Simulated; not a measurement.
SrTiO$_{3}$

Input

```
crystal:
  lattice:
    - [3.9459200166, 0.0, 0.0]
    - [0.0, 3.9459200166, 0.0]
    - [0.0, 0.0, 3.8839062166]
  atoms:
    - { symbol: Sr, position: [0.0, 0.0, 0.0] }
    - { symbol: Ti, position: [0.5, 0.5, 0.5] }
    - { symbol: O, position: [0.5, 0.5, 0.0] }
    - { symbol: O, position: [0.5, 0.0, 0.5] }
    - { symbol: O, position: [0.0, 0.5, 0.5] }
kpoints:
  mp_grid: { grid: [4, 4, 4] }
  band_path:
    path: [[0.0, 0.0, 0.0], [0.0, 0.5, 0.0], [0.5, 0.5, 0.0], [0.5, 0.5, 0.5]]
    npoints: 1
hamiltonian:
  xc: hse06
scf:
  occupations: { method: fixed }
  n_extra_bands: 5
output:
  forces: true
  stress: true
  eigenvalues: true
  write_density: true
  write_potential: true
  elf: true
  volumetric_format: npy
```

Below, planes, directions and counts refer to the conventional cell (a = 3.95 Å, b = 3.95 Å, c = 3.88 Å, α = 90.00°, β = 90.00°, γ = 90.00°).

Space group P4/mmm; started from the cubic perovskite prototype, which need not be the ambient phase; changed on purpose from its base cell (epitaxial xy strain +1.0%); computed pressure about −4 GPa in this cell; computed without spin polarisation.

Level of theory: DFT, HSE06, plane waves, PAW.

The density is the valence pseudo-density of a PAW calculation; it isn't the true density close to the nuclei.

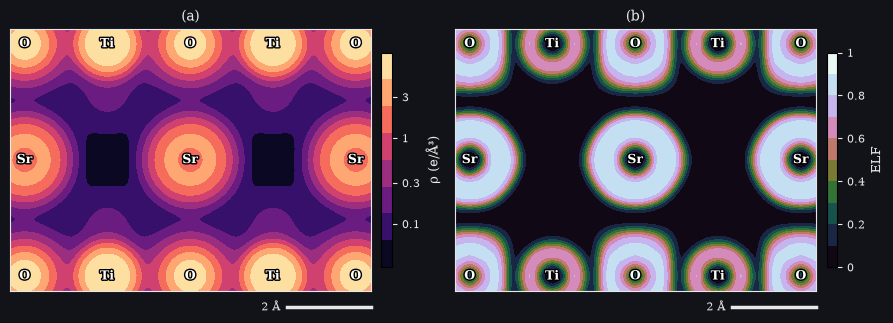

Figure 1. (a) valence electron density; (b) ELF on the (101̄) plane of the conventional cell.

> What do the fields say about this system?

The section cuts through Sr, Ti and O sites.
Sr–O (2.77 Å): ρ is about 0.14 e/Å³ halfway; the ELF is about 0.05 at the midpoint (a largely ionic contact).
Between the atoms the lowest density in this plane is 0.03 e/Å³.
The features right at Sr and Ti lie inside the PAW spheres, where the map follows smoothed inner orbitals and isn't to be read closely.

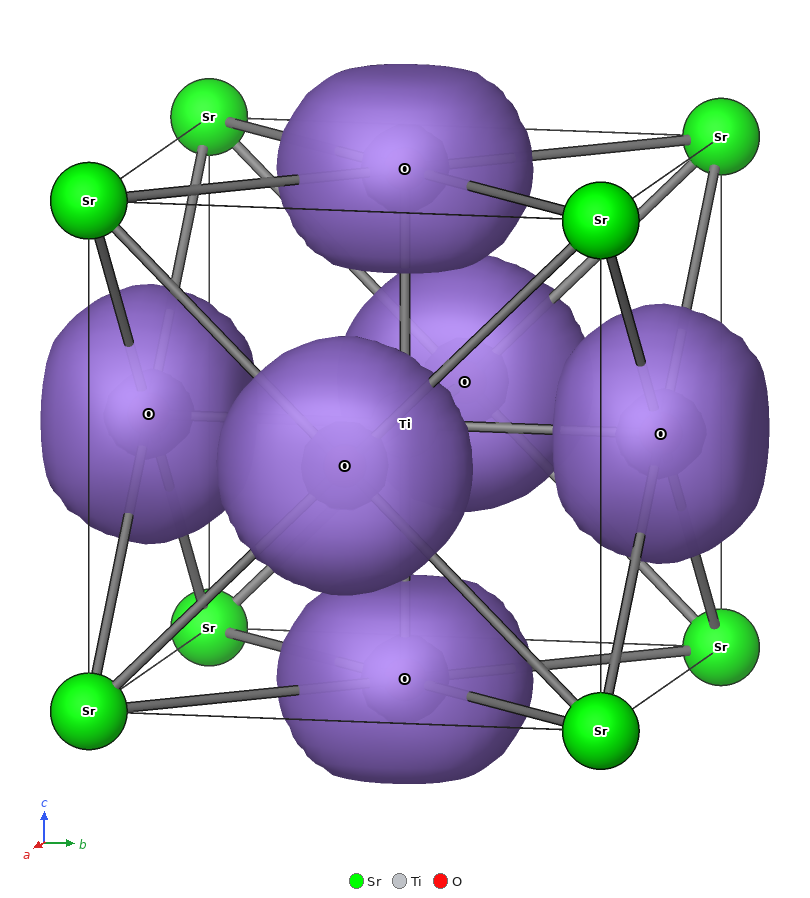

Figure 2. Isosurface of the electron localisation function at 0.65 (purple), seen slightly off an axis. Only the valence region is drawn (cores and ρ < 0.01 e/Å³ removed). Sticks mark near contacts.

> Describe the localisation domains.

The surface consists of three regions wrapped around O (the valence shell of each), counted in one cell of 5 atoms. Any copies at cell faces, edges or corners count once. Profiles from the grid: Ti–O (1.94 Å): the ELF peaks at about 0.85 in the valence shell of O, 0.6 Å from its nucleus, and is about 0.20 at the midpoint; no shared electron pair shows on this line.

> Metal or insulator at this level of theory?

It is gapped, with a Kohn–Sham gap of 3.3 eV at the computed k-points (the band edges may lie off the mesh, which would make the gap smaller).

Run time: the HSE06 single point behind this (5 atoms in its input) took 21 s of wall time on one NVIDIA H100 GPU, with 2 threads of AMD EPYC 7R13 (Zen 3). The host was shared, so the time is rough. The program was a development build.
